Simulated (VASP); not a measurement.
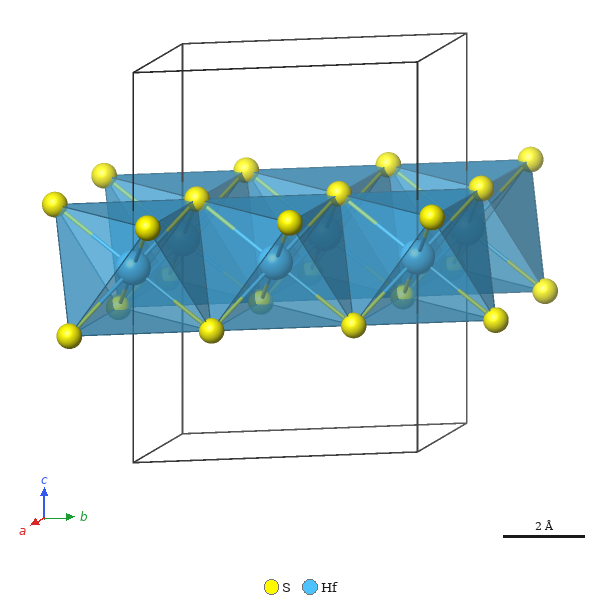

The structure as given in the input (polyhedral view of the 1 × 2 repeat of the cell, with the vacuum cut short, seen slightly off an axis; polyhedra are completed across the faces of the cell).

Run report: HfS$_{2}$, workfunction calculation (part 1 of 2)

- system: HfS$_{2}$ (3 atoms in the cell)
- method: Kohn-Sham DFT of a periodic cell, PBEsol, spin-orbit coupling, VASP PAW PBE potentials, recommended (VASP 6.6.1)

## OSZICAR
```
N       E                     dE             d eps       ncg     rms          rms(c)
DAV:   1     0.138680470474E+03    0.13868E+03   -0.95430E+03  1412   0.112E+03
DAV:   2    -0.767398915324E+01   -0.14635E+03   -0.14280E+03  1570   0.226E+02
DAV:   3    -0.258183979607E+02   -0.18144E+02   -0.18013E+02  1420   0.748E+01
DAV:   4    -0.263297730273E+02   -0.51138E+00   -0.50921E+00  1480   0.145E+01
DAV:   5    -0.263442185524E+02   -0.14446E-01   -0.14440E-01  1572   0.236E+00    0.597E+01
DAV:   6    -0.248148202433E+02    0.15294E+01   -0.41526E+00  1296   0.113E+01    0.404E+01
DAV:   7    -0.246932347076E+02    0.12159E+00   -0.97824E-01  1422   0.669E+00    0.188E+01
DAV:   8    -0.247168927024E+02   -0.23658E-01   -0.14494E-01  1544   0.223E+00    0.278E+00
DAV:   9    -0.246850135411E+02    0.31879E-01   -0.12794E-01  1306   0.220E+00    0.102E+00
DAV:  10    -0.246854493069E+02   -0.43577E-03   -0.16030E-02  1456   0.805E-01    0.496E-01
DAV:  11    -0.246852815040E+02    0.16780E-03   -0.59016E-04  1418   0.157E-01    0.106E-01
DAV:  12    -0.246851933906E+02    0.88113E-04   -0.14677E-04  1380   0.589E-02    0.848E-02
DAV:  13    -0.246851748320E+02    0.18559E-04   -0.17411E-04  1446   0.549E-02    0.762E-02
DAV:  14    -0.246853639932E+02   -0.18916E-03   -0.99485E-05  1404   0.526E-02    0.259E-02
DAV:  15    -0.246855887715E+02   -0.22478E-03   -0.62655E-05  1356   0.357E-02    0.456E-02
DAV:  16    -0.246856612576E+02   -0.72486E-04   -0.91624E-06  1458   0.147E-02    0.211E-02
DAV:  17    -0.246856951574E+02   -0.33900E-04   -0.38796E-06  1180   0.927E-03    0.902E-03
DAV:  18    -0.246857147212E+02   -0.19564E-04   -0.92499E-06  1202   0.960E-03    0.744E-03
DAV:  19    -0.246857416104E+02   -0.26889E-04   -0.99965E-07  1058   0.409E-03    0.640E-03
DAV:  20    -0.246857662706E+02   -0.24660E-04   -0.99704E-07  1102   0.320E-03    0.475E-03
DAV:  21    -0.246857765403E+02   -0.10270E-04   -0.28496E-07   996   0.173E-03    0.236E-03
DAV:  22    -0.246857871327E+02   -0.10592E-04   -0.53195E-07  1046   0.213E-03    0.576E-04
DAV:  23    -0.246857904471E+02   -0.33144E-05   -0.10751E-07   914   0.105E-03    0.785E-04
DAV:  24    -0.246857915913E+02   -0.11442E-05   -0.42389E-08   854   0.679E-04    0.675E-04
DAV:  25    -0.246857919470E+02   -0.35574E-06   -0.21903E-08   816   0.441E-04
   1 F= -.24685792E+02 E0= -.24685792E+02  d E =-.486153E-16  mag=    -0.0000    -0.0000    -0.0000
```

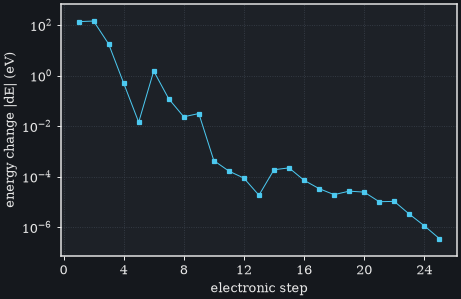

Convergence of the self-consistent field: energy change |dE| against the electronic step. It takes 25 electronic steps. The density is held fixed in the first few steps, and dE rises again when its update begins.

## Parts of OUTCAR
```
PREC = Accurate
   ENCUT = 520
   EDIFF = 1E-6
   ISMEAR = 0
   LREAL = False
   LASPH = True
   NELM = 60
   ISIF = 2
   LNONCOLLINEAR = True
   LORBIT = 11
   LSORBIT = True
   GGA = PS

 ion  position               nearest neighbor table
   1  0.333  0.667  0.423-   3 2.52   3 2.52   3 2.52
   2  0.667  0.333  0.577-   3 2.52   3 2.52   3 2.52
   3  0.000  0.000  0.500-   1 2.52   2 2.52   2 2.52   1 2.52   2 2.52   1 2.52

  LATTYP: Found a hexagonal cell.
 ALAT       =     3.5787783257
 C/A-ratio  =     5.2755432949

  Lattice vectors:

 A1 = (   3.5787783257,   0.0000000000,   0.0000000000)
 A2 = (  -1.7893891628,   3.0993129486,   0.0000000000)
 A3 = (   0.0000000000,   0.0000000000,  18.8800000000)

Analysis of symmetry for initial positions (statically):
=====================================================================
 Subroutine PRICEL returns:
 Original cell was already a primitive cell.

 Routine SETGRP: Setting up the symmetry group for a
 hexagonal supercell.

 Subroutine GETGRP returns: Found 12 space group operations
 (whereof 12 operations were pure point group operations)
 out of a pool of 24 trial point group operations.

The static configuration has the point symmetry D_3d.

Analysis of symmetry for dynamics (positions and initial velocities):
=====================================================================
 Subroutine PRICEL returns:
 Original cell was already a primitive cell.

 Routine SETGRP: Setting up the symmetry group for a
 hexagonal supercell.

 Subroutine GETGRP returns: Found 12 space group operations
 (whereof 12 operations were pure point group operations)
 out of a pool of 24 trial point group operations.

The dynamic configuration has the point symmetry D_3d.

Analysis of structural, dynamic, and magnetic symmetry:
=====================================================================
 Subroutine PRICEL returns:
 Original cell was already a primitive cell.

 Routine SETGRP: Setting up the symmetry group for a
 hexagonal supercell.

 Subroutine GETGRP returns: Found 12 space group operations
 (whereof 12 operations were pure point group operations)
 out of a pool of 24 trial point group operations.

The overall configuration has the point symmetry D_3d.

 Subroutine INISYM returns: Found 12 space group operations
 (whereof 12 operations are pure point group operations),
 and found     1 'primitive' translations

----------------------------------------------------------------------------------------

                                     Primitive cell

  volume of cell :     209.4123

  direct lattice vectors                    reciprocal lattice vectors
     3.578778326  0.000000000  0.000000000     0.279424963  0.161326077  0.000000000
    -1.789389163  3.099312949  0.000000000     0.000000000  0.322652154  0.000000000
     0.000000000  0.000000000 18.880000000     0.000000000  0.000000000  0.052966102

  length of vectors
     3.578778326  3.578778329 18.880000000     0.322652155  0.322652154  0.052966102

  position of ions in fractional coordinates (direct lattice)
     0.333333000  0.666667000  0.423326226
     0.666667000  0.333333000  0.576673774
     0.000000000  0.000000000  0.500000000

  ion indices of the primitive-cell ions
   primitive index   ion index
                 1           1
                 2           2
                 3           3

----------------------------------------------------------------------------------------

 KPOINTS: regular mesh

Automatic generation of k-mesh.
 Grid dimensions read from file:
 generate k-points for:   12   12    1

 Generating k-lattice:

  Cartesian coordinates                     Fractional coordinates (reciprocal lattice)
     0.023285414  0.013443840  0.000000000     0.083333333 -0.000000000  0.000000000
     0.000000000  0.026887680  0.000000000     0.000000000  0.083333333  0.000000000
     0.000000000  0.000000000  0.052966102     0.000000000  0.000000000  1.000000000

  Length of vectors
     0.026887680  0.026887680  0.052966102

  Shift w.r.t. Gamma in fractional coordinates (k-lattice)
     0.000000000  0.000000000  0.000000000

 Subroutine IBZKPT returns following result:
 ===========================================

 Found     19 irreducible k-points:

 Following reciprocal coordinates:
            Coordinates               Weight
  0.000000  0.000000  0.000000      1.000000
  0.083333  0.000000  0.000000      6.000000
  0.166667  0.000000  0.000000      6.000000
  0.250000  0.000000  0.000000      6.000000
  0.333333  0.000000  0.000000      6.000000
  0.416667  0.000000  0.000000      6.000000
  0.500000  0.000000  0.000000      3.000000
  0.083333  0.083333  0.000000      6.000000
  0.166667  0.083333  0.000000     12.000000
  0.250000  0.083333  0.000000     12.000000
  0.333333  0.083333  0.000000     12.000000
  0.416667  0.083333  0.000000     12.000000
  0.166667  0.166667  0.000000      6.000000
  0.250000  0.166667  0.000000     12.000000
  0.333333  0.166667  0.000000     12.000000
  0.416667  0.166667  0.000000      6.000000
  0.250000  0.250000  0.000000      6.000000
  0.333333  0.250000  0.000000     12.000000
  0.333333  0.333333  0.000000      2.000000
   k-points           NKPTS =     19   k-points in BZ     NKDIM =     19   number of bands    NBANDS=     30
   number of dos      NEDOS =    301   number of ions     NIONS =      3
   total plane-waves  NPLWV = 109760
   dimension x,y,z NGX =    28 NGY =   28 NGZ =  140
   dimension x,y,z NGXF=    56 NGYF=   56 NGZF=  280
   ions per type =               2   1
   NGX,Y,Z   is equivalent  to a cutoff of  13.01, 13.01, 12.33 a.u.
   NGXF,Y,Z  is equivalent  to a cutoff of  26.01, 26.01, 24.66 a.u.
 SYSTEM =  unknown system
   PREC   = accura    normal or accurate (medium, high low for compatibility)
   ISTART =      0    job   : 0-new  1-cont  2-samecut
   ICHARG =      2    charge: 1-file 2-atom 10-const
   ISPIN  =      1    spin polarized calculation?
   LNONCOLLINEAR =      T non collinear calculations
   LSORBIT =      T    spin-orbit coupling
   LASPH  =      T    aspherical Exc in radial PAW
   ENCUT  =  520.0 eV  38.22 Ry    6.18 a.u.   6.65  6.65 35.10*2*pi/ulx,y,z
   NELM   =     60;   NELMIN=  2; NELMDL= -5     # of ELM steps
   EDIFF  = 0.1E-05   stopping-criterion for ELM
   LREAL  =      F    real-space projection
   EDIFFG = 0.1E-04   stopping-criterion for IOM
   NSW    =      0    number of steps for IOM
   IBRION =     -1    ionic relax: 0-MD 1-quasi-New 2-CG
   NFREE  =      0    steps in history (QN), initial steepest desc. (CG)
   ISIF   =      2    stress and relaxation
   ISYM   =      2    0-nonsym 1-usesym 2-fastsym
   POTIM  = 0.5000    time-step for ionic-motion
   TEBEG  =    0.0;   TEEND  =   0.0 temperature during run
   PSTRESS=    0.0 pullay stress
   NELECT =      22.0000    total number of electrons
   NUPDOWN=      -1.0000    fix difference up-down
   EMIN   =  10.00;   EMAX   =-10.00  energy-range for DOS
   EFERMI =   0.00;   METHOD = LEGACY
   ISMEAR =     0;   SIGMA  =   0.03  broadening in eV -4-tet -1-fermi 0-gaus
   EFERMI_NEDOS =   21; number of points for ismear=-14 and -15
   IALGO  =     38    algorithm
   IMIX   =      4    mixing-type and parameters
     AMIX     =   0.40;   BMIX     =  1.00
     AMIX_MAG =   1.60;   BMIX_MAG =  1.00
  volume/ion in A,a.u.               =      69.80       471.06
  Fermi-wavevector in a.u.,A,eV,Ry     =   0.772470  1.459757  8.118732  0.596710
  Thomas-Fermi vector in A             =   1.874108
   LORBIT       =     11    0 simple, 1 ext, 2 COOP (PROOUT), +10 PAW based schemes
   GGA     = PS    functional components
   LHFCALC =     F    Hartree Fock is set to
   AEXX    =    0.0000 exact exchange contribution
   IVDW    =     0    specifies the selected vdW correction
   LEPSILON=     F    determine dielectric tensor
   LRPA    =     F    only Hartree local field effects (RPA)
 Gauss-broadening in eV      SIGMA  =   0.03
  energy-cutoff  :      520.00
  volume of cell :      209.41
 maximum number of plane-waves:     11398
 NGX is ok and might be reduce to    28
   NGX = 13   NGY = 13   NGZ = 71

 dipolmoment           0.000000      0.000000     -0.000000 electrons x Angstroem

 number of electron      22.0000004 magnetization      -0.0000000      0.0000000      0.0000000

 number of electron      22.0000004 magnetization       0.0000000      0.0000000      0.0000000

 number of electron      22.0000004 magnetization      -0.0000000     -0.0000000      0.0000000

 number of electron      22.0000004 magnetization      -0.0000000     -0.0000000     -0.0000000

 dipolmoment           0.000000      0.000000      0.000000 electrons x Angstroem

 Free energy of the ion-electron system (eV)
  ---------------------------------------------------
  ext. energy  EPLUGINS =         0.00000000
  ---------------------------------------------------
  free energy    TOTEN  =       -24.68579195 eV

  energy without entropy =      -24.68579195  energy(sigma->0) =      -24.68579195

 E-fermi :  -3.0315     XC(G=0):  -3.5473     alpha+bet : -3.2289

 val. band max:       -3.1917428522   @ k =   0.0000   0.0000   0.0000
 cond. band min:      -2.1955499354   @ k =   0.5000   0.0000   0.0000
 fundamental gap:      0.9961929168
 Fermi energy:        -3.0315477599

 k-point     1 :       0.0000    0.0000    0.0000
  band No.  band energies     occupation
      1     -38.4961      1.00000
      2     -38.4961      1.00000
      3     -31.5944      1.00000
      4     -31.5944      1.00000
      5     -31.4821      1.00000
      6     -31.4821      1.00000
      7     -16.2934      1.00000
      8     -16.2934      1.00000
      9     -14.8021      1.00000
     10     -14.8021      1.00000
     11      -7.5837      1.00000
     12      -7.5837      1.00000
     13      -5.9872      1.00000
     14      -5.9872      1.00000
     15      -5.9493      1.00000
     16      -5.9493      1.00000
     17      -4.2998      1.00000
     18      -4.2998      1.00000
     19      -3.3199      1.00000
     20      -3.3199      1.00000
     21      -3.1917      1.00000
     22      -3.1917      1.00000
     23      -1.3232      0.00000
     24      -1.3232      0.00000
     25      -1.2887      0.00000
     26      -1.2887      0.00000
     27      -0.5390      0.00000
     28      -0.5390      0.00000
     29       2.0917      0.00000
     30       2.0917      0.00000
```

Timing: the VASP run behind this took 18 min (wall time) on 4 MPI ranks of Intel Xeon Platinum 8175M (Skylake/Cascade Lake). Launch command: `mpirun -np 4 vasp_ncl > vasp.out`. The host was shared, so the time is rough.
